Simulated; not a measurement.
BeI2

The calculation's input:

```
crystal:
  lattice:
    - [3.6414172834, 0.0, 0.0]
    - [-1.8207086417, 3.1535598732, 0.0]
    - [0.0, 0.0, 6.3247313153]
  atoms:
    - { symbol: Be, position: [0.0, 0.0, 0.0] }
    - { symbol: I, position: [0.3333333333, 0.6666666667, 0.2403641618] }
    - { symbol: I, position: [0.6666666667, 0.3333333333, 0.7596358382] }
kpoints:
  mp_grid: { grid: [12, 12, 4] }
  band_path:
    path:
      - [0.0, 0.0, 0.0]
      - [0.5, 0.0, 0.0]
      - [0.3333333333, 0.3333333333, 0.0]
      - [0.0, 0.0, 0.5]
      - [0.5, 0.0, 0.5]
      - [0.3333333333, 0.3333333333, 0.5]
      - [0.5, 0.0, 0.2]
      - [0.0, 0.114583, -0.119792]
      - [0.0, 0.476562, 0.338542]
    npoints: 1
hamiltonian:
  xc: r2scan
scf:
  occupations: { method: fixed }
  n_extra_bands: 4
output:
  forces: true
  stress: true
  eigenvalues: true
  write_density: true
  write_potential: true
  elf: true
  volumetric_format: npy
```

Command:

```sh
dft run input.yaml --threads 4 --pin off --max-ram 4608MiB --backend cpu --events-out ev --progress --plain --runs-dir out
```

Below, planes, directions and counts refer to the conventional cell (a = 3.64 Å, b = 3.64 Å, c = 6.32 Å, α = 90.00°, β = 90.00°, γ = 120.00°).

Space group P-3m1; started from the 1T (CdI2) bulk prototype, which need not be the ambient phase; changed on purpose from its base cell (hydrostatic strain -5.0%); computed pressure about 8 GPa in this cell.

Theory: DFT, r2SCAN, plane waves, PAW.

The density is the valence pseudo-density of a PAW calculation; it isn't the true density close to the nuclei.

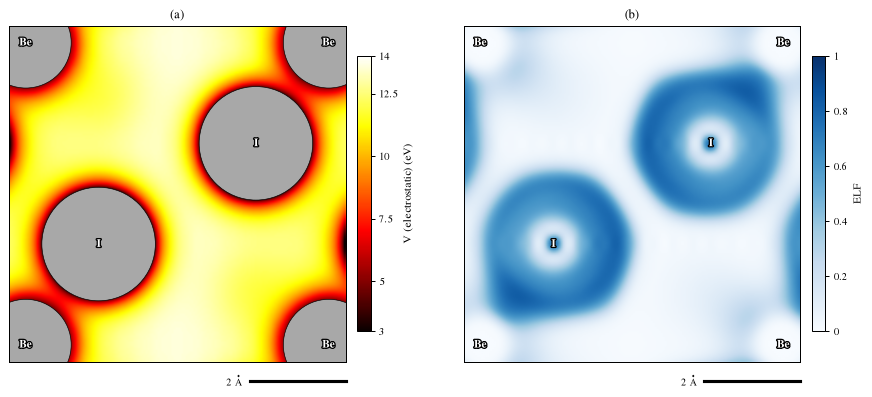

Figure 1. (a) electrostatic potential (local pseudopotential plus Hartree) felt by an electron; (b) ELF on the (110) plane of the conventional cell. Grey discs cover the atomic cores in the potential map.

### Interpret the plot.

The section cuts through Be and I sites.
Be–I (2.59 Å): the ELF peaks at about 0.85 between the atoms.
The ELF also peaks beside I, away from the bonds: lone-pair regions.
Outside the cores the potential energy rises away from the atoms and is highest about 2.6 Å from the nearest atoms; its zero is arbitrary.

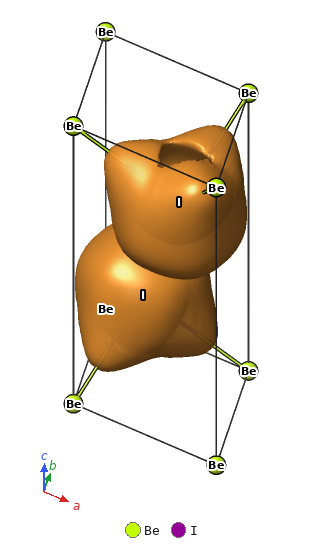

Figure 2. Isosurface of the ELF at 0.65 (orange), seen at an oblique angle. Core shells and regions of very low density are left out. Sticks mark near contacts.

### Where are the electrons localised?

At this value the surface marks out two regions wrapped around I (the valence shell of each), counted in one cell of 3 atoms. Regions shared between cells count once.

### Metal or insulator at this level of theory?

It is gapped, with a Kohn–Sham gap of 2.5 eV at the computed k-points, an upper bound to the gap of this method.

Time and hardware: the r2SCAN single point behind this (3 atoms in its input) took 8.2 s on 4 threads of Intel Xeon at 2.5 GHz (Skylake/Cascade Lake), with a peak memory of 0.61 GiB. The host was shared with other jobs. The program was a development build.
